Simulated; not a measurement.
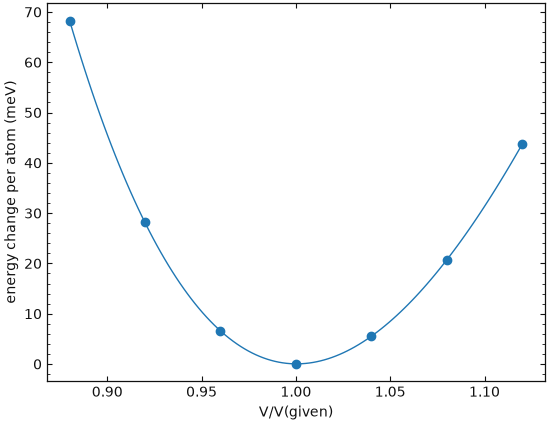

The plot gives the computed energy change per atom against V/V(given).

Computed with an electronic-structure code: plane-wave DFT, scalar-relativistic PAW made under PBE with cores redone for the functional, no dispersion; the given relaxed cell is scaled uniformly, energy at zero smearing counts from the unscaled cell, pressure at the given Fermi-Dirac smearing is positive in compression. Level: r2SCAN, no spin polarisation.

### For which of these solids was it computed?
A. Al, Pm-3m (No. 221), 19.8 Å³/atom
B. Ru, Pm-3m (No. 221), 15.5 Å³/atom
C. Sr, P6_3/mmc (No. 194), 57.0 Å³/atom

A, Al: energy change per atom from 0.00 meV to 68.30 meV, V0 19.82 Å³/atom, B0 60.5 GPa. The others give: Ru, energy change per atom from 0 meV to 210 meV, V0 15.46 Å³/atom, B0 239 GPa; Sr, energy change per atom from 0.00 meV to 35.36 meV, V0 56.97 Å³/atom, B0 11.9 GPa.

Time and hardware: 21 timed runs behind this (r2SCAN equation of state) took 2.4 to 37 s of wall time each (median 5.1 s), on one thread of Intel Xeon Platinum 8259CL (Skylake/Cascade Lake). The hosts were shared, so the times are rough. The program was a development build.
